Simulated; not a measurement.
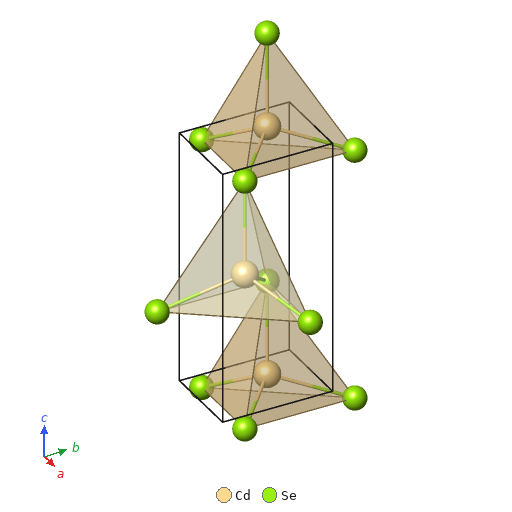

System: CdSe, space group P6_3mc (No. 186) (cell built by us, not taken from a database). The picture shows the conventional cell.

Structure:
```yaml
crystal:
  lattice:
    - [4.30295, 0.00000, 0.00000]
    - [-2.15148, 3.72647, 0.00000]
    - [0.00000, 0.00000, 7.01894]
  atoms:
    - { symbol: Cd, position: [0.33333, 0.66667, 0.99960] }
    - { symbol: Cd, position: [0.66667, 0.33333, 0.49960] }
    - { symbol: Se, position: [0.33333, 0.66667, 0.37540] }
    - { symbol: Se, position: [0.66667, 0.33333, 0.87540] }
```

How it was computed, with an electronic-structure code: perturbation theory at the zone centre of a relaxed insulator, optical modes (intensities summed over a level), dielectric tensors and Born charges, a negative frequency is imaginary, spin-unpolarised plane waves. Level: PBEsol.

periodic directions 3; potentials PAW; wave cutoff 420 eV; k mesh 6×6×4.

Describe the result: the infrared spectrum of the zone-centre phonons.

The strongest infrared line is at 168.8 cm⁻¹, followed by 164.5 (56 % of it).

| frequency (cm⁻¹) | degeneracy | infrared ((debye/Å)²/amu) |
| --- | --- | --- |
| 32.9 | 2 | 0 |
| 120.9 | 1 | 0 |
| 164.5 | 1 | 5.14 |
| 168.8 | 2 | 9.24 |
| 171.6 | 2 | 0 |
| 184.0 | 1 | 0 |

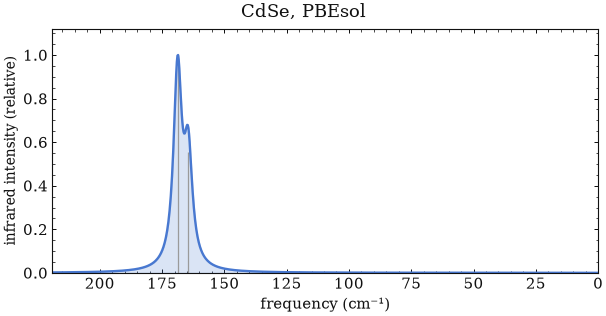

Lines are broadened by Lorentzians of 4 cm⁻¹ full width; the spectrum is scaled to its strongest line. These are zero-field (TO) frequencies; inactive modes don't show.

Note: response not fully shown to be converged on the k mesh.

Time and hardware: the PBEsol phonon run behind this took 1.8 min of wall time on 4 threads of Arm Neoverse V2, with a peak memory of 2.4 GiB. The command was `dft run input.yaml --threads 4 --pin off --max-ram 7372MiB --backend cpu --events-out ev --progress --plain --runs-dir out`. The host was shared, so the time is rough. The program was a development build.
